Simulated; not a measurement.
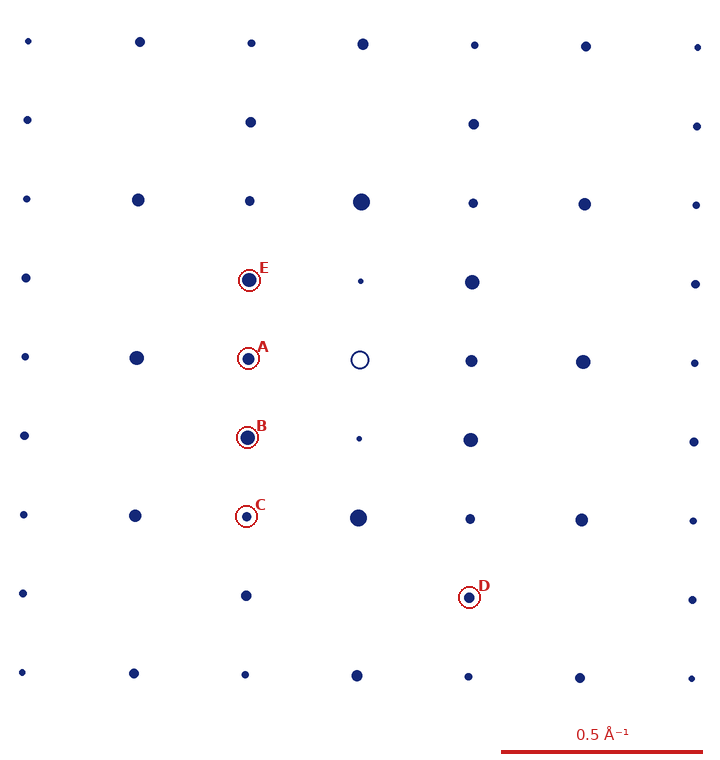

Simulated selected-area electron diffraction pattern (100 kV, kinematic approximation, thin crystal, B = 0.3 Å² for all atoms). The zone axis points towards the electron source and the pattern is seen from the source side.

CsCrCl₃, space group Pm-3m (No. 221), a = 5.081 Å. Structure: the geometry relaxed with the program, DFT, PAW plane waves, pbe; the starting structure was generated, so it need not be a known form of this composition.

| atom | site | symmetry | x | y | z |
| --- | --- | --- | --- | --- | --- |
| Cr | 1a | m-3m | 0.0000 | 0.0000 | 0.0000 |
| Cl | 3d | 4/mm.m | 0.5000 | 0.0000 | 0.0000 |
| Cs | 1b | m-3m | 0.5000 | 0.5000 | 0.5000 |

Spot A is indexed -1 1 0 and spot B -1 1 1.

> Give hkl for C, D, E.

C = −A + 2B = -1 1 2 (d = 2.074 Å). D = −4A + 3B = 1 -1 3 (d = 1.532 Å). E = 2A − B = -1 1 -1 (d = 2.933 Å).

> Give [uvw].

The cross product of A and B is parallel to [110]; every spot obeys hu + kv + lw = 0.

> What are the spacings of A and B and the angle between them?

d(A) = 3.592 Å, d(B) = 2.933 Å, and the angle is 35.3°.

The run behind this (5 atoms in its input) needed 26 s of wall time on 2 threads of Arm Neoverse V1. Command: `dft run input.yaml --threads 2 --pin off --max-ram 4096MiB --backend cpu --events-out ev --progress --plain --runs-dir out`. The host was shared with other jobs. The program was a development build.
